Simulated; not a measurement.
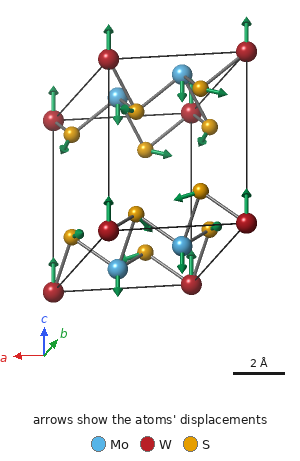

The lowest optical mode of solid Mo2WS6 (a generated structure), space group P-62m (No. 189), at the zone centre. The green arrows give the relative displacements of the atoms. A ball-and-stick model of the cell of the calculation, seen from a free direction.

All numbers below come from DFT PBE, scalar-relativistic, plane waves, PAW.

Input
```yaml
crystal:
  lattice:
    - [5.5201523966, 2.89e-08, 0.0]
    - [-2.7600762233, 4.7805921938, 0.0]
    - [0.0, 0.0, 7.7830382159]
  atoms:
    - { symbol: Mo, position: [0.3333333333, 0.6666666667, 0.0] }
    - { symbol: Mo, position: [0.6666666667, 0.3333333333, 0.0] }
    - { symbol: W, position: [0.0, 0.0, 0.0] }
    - { symbol: S, position: [0.3328501797, 0.0, 0.2010377562] }
    - { symbol: S, position: [0.0, 0.3328501797, 0.2010377562] }
    - { symbol: S, position: [0.6671498203, 0.6671498203, 0.2010377562] }
    - { symbol: S, position: [0.3328501797, 0.0, 0.7989622438] }
    - { symbol: S, position: [0.0, 0.3328501797, 0.7989622438] }
    - { symbol: S, position: [0.6671498203, 0.6671498203, 0.7989622438] }
basis:
  ecutwfc: 420
kpoints:
  mp_grid: { grid: [6, 6, 4] }
hamiltonian:
  xc: pbe
scf:
  occupations: { method: fixed }
output:
  eigenvalues: true
phonons:
  method: dfpt
  dielectric: true
  rigid_motions: translations
  eigenvectors: true
  qmesh: [2, 2, 1]
  temperatures: { t_max: 1000, t_step: 100 }
  qpath:
    path:
      - [[0.0, 0.0, 0.0], [0.5, 0.0, 0.0], [0.33333333, 0.33333333, 0.0], [0.0, 0.0, 0.0], [0.0, 0.0, 0.5], [0.5, 0.0, 0.5], [0.33333333, 0.33333333, 0.5], [0.0, 0.0, 0.5]]
      - [[0.5, 0.0, 0.5], [0.5, 0.0, 0.0]]
      - [[0.33333333, 0.33333333, 0.5], [0.33333333, 0.33333333, 0.0]]
    npoints: 8
```

Command:
```bash
dft run input.yaml --threads 4 --pin off --max-ram 8192MiB --backend cpu --events-out ev --progress --plain --runs-dir out
```

Frequencies are those without the non-analytic (LO–TO) term.

Question: Is the structure stable against all modes at this point?

Answer: Yes: this softest mode has a real frequency, and so have all others here. That speaks for this wave vector alone: the rest of the zone isn't judged here. This is the A₂″ mode at 154 cm⁻¹, the lowest optical level, infrared-active by symmetry. It mainly bends the Mo–S, S–W bonds; the kinetic energy is shared as W 48 %, Mo 28 %, S 24 %. Its infrared intensity is 0.0017 (D/Å)²/amu.

Limits of the set-up: without a dispersion correction the spacing of layers or molecules that only dispersion holds together is unreliable.

Run time: the PBE phonon run behind this needed 8.2 min of wall time on 4 threads of AMD EPYC 7R43 (Zen 3), with a peak memory of 3.2 GiB. The host was shared, so the time is rough. The program was a development build.
